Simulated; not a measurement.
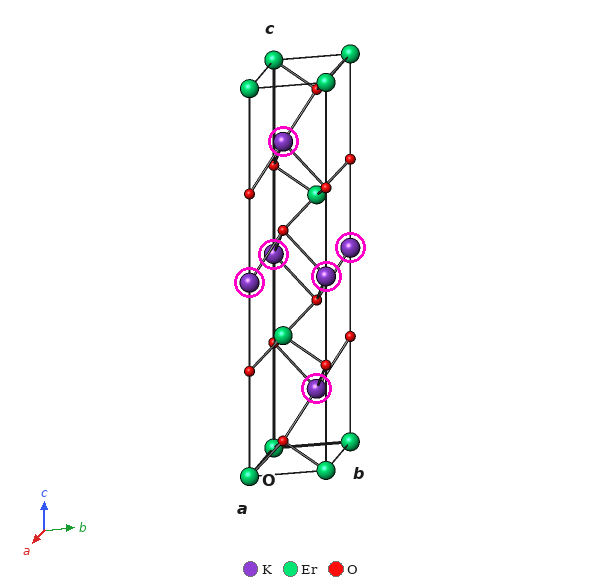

One unit cell; the ringed atoms, with their copies on corners, edges and faces, form one crystallographic orbit. Crystal: KErO₂, coordinates from a relaxation with the program, DFT PBEsol, scalar-relativistic, plane waves, PAW. Geometry calculated from the standardised cell; symmetry tolerance 0.002 Å.

a = 3.416 Å, b = 3.416 Å, c = 18.359 Å, α = 90.00°, β = 90.00°, γ = 120.00°; space group R-3m (No. 166, hexagonal axes).

Which Wyckoff position do the ringed atoms fill?

K on 3b, site symmetry -3m: 36 operations a cell over 12 that keep the site give 3 atoms, with 0 free parameters.

List their coordinates.

(2/3, 1/3, 5/6); (1/3, 2/3, 1/6); (0, 0, 1/2).

Cost: the PBEsol cell relaxation behind this (4 atoms in its input) took 2.3 min on 4 threads (processor not recorded). The program was a development build.
